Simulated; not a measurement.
The input:

```
crystal:
  lattice:
    - [3.5198985387, 0.0, 0.0]
    - [-1.7599492694, 3.0483215533, 0.0]
    - [0.0, 0.0, 8.3947123097]
  atoms:
    - { symbol: Zr, position: [0.0, 0.0, 0.5] }
    - { symbol: Ti, position: [0.6666666667, 0.3333333333, 0.8442699998] }
    - { symbol: Ti, position: [0.3333333333, 0.6666666667, 0.1557300002] }
    - { symbol: O, position: [0.0, 0.0, 0.767518524] }
    - { symbol: O, position: [0.3333333333, 0.6666666667, 0.4069323261] }
    - { symbol: O, position: [0.6666666667, 0.3333333333, 0.0796070339] }
    - { symbol: O, position: [0.6666666667, 0.3333333333, 0.5930676739] }
    - { symbol: O, position: [0.0, 0.0, 0.232481476] }
    - { symbol: O, position: [0.3333333333, 0.6666666667, 0.9203929661] }
basis:
  ecutwfc: 420
kpoints:
  mp_grid: { grid: [12, 12, 4] }
  band_path:
    path:
      - [[0.0, 0.0, 0.0], [0.5, 0.0, 0.0], [0.33333333, 0.33333333, 0.0], [0.0, 0.0, 0.0], [0.0, 0.0, 0.5], [0.5, 0.0, 0.5], [0.33333333, 0.33333333, 0.5], [0.0, 0.0, 0.5]]
      - [[0.5, 0.0, 0.5], [0.5, 0.0, 0.0]]
      - [[0.33333333, 0.33333333, 0.5], [0.33333333, 0.33333333, 0.0]]
    npoints: 14
hamiltonian:
  xc: pbe
scf:
  occupations: { method: gaussian, width: 0.02 }
  n_extra_bands: 22
output:
  forces: true
  stress: true
  eigenvalues: true
  populations: true
  dos: { projected: true, de: 0.02, nscf_kmesh: { grid: [18, 18, 6] } }
  bader: true
  write_density: true
  write_potential: true
  elf: true
  volumetric_format: npy
```

Launched with:
```bash
dft run input.yaml --threads 1 --pin off --max-ram 2560MiB --backend cpu --events-out ev --progress --plain --runs-dir out
```

What will the band structure look like? The path is Γ–M–K–Γ–A–L–H–A|L–M|H–K.

The bands leave a gap. The gap along this path is 1.57 eV and indirect, from the valence-band top at M to the conduction-band bottom at Γ; the smallest direct gap is 1.75 eV, at M. The top valence level at M is a single band, not degenerate (spin aside). The top valence band spans 1.1 eV and the lowest conduction band 0.5 eV. The direct gaps are 1.75 eV at M, 2.60 eV at K and 2.79 eV at H.

The structure is an invented one, so it need not be a known or stable phase.

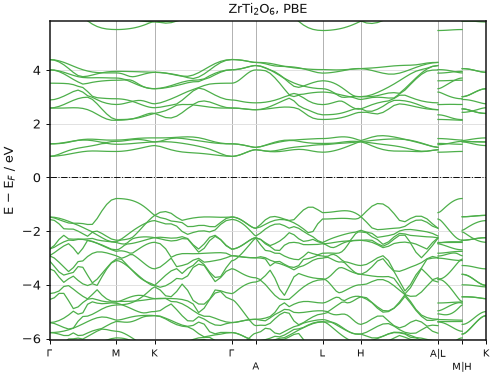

Band structure. Energies are counted from the Fermi level.

The PBE single point behind this (9 atoms in its input) took 4.9 min (wall time) on one thread of Intel Xeon at 2.5 GHz (Skylake/Cascade Lake), with a peak memory of 0.83 GiB. The host was shared, so the time is rough. The program was a development build.
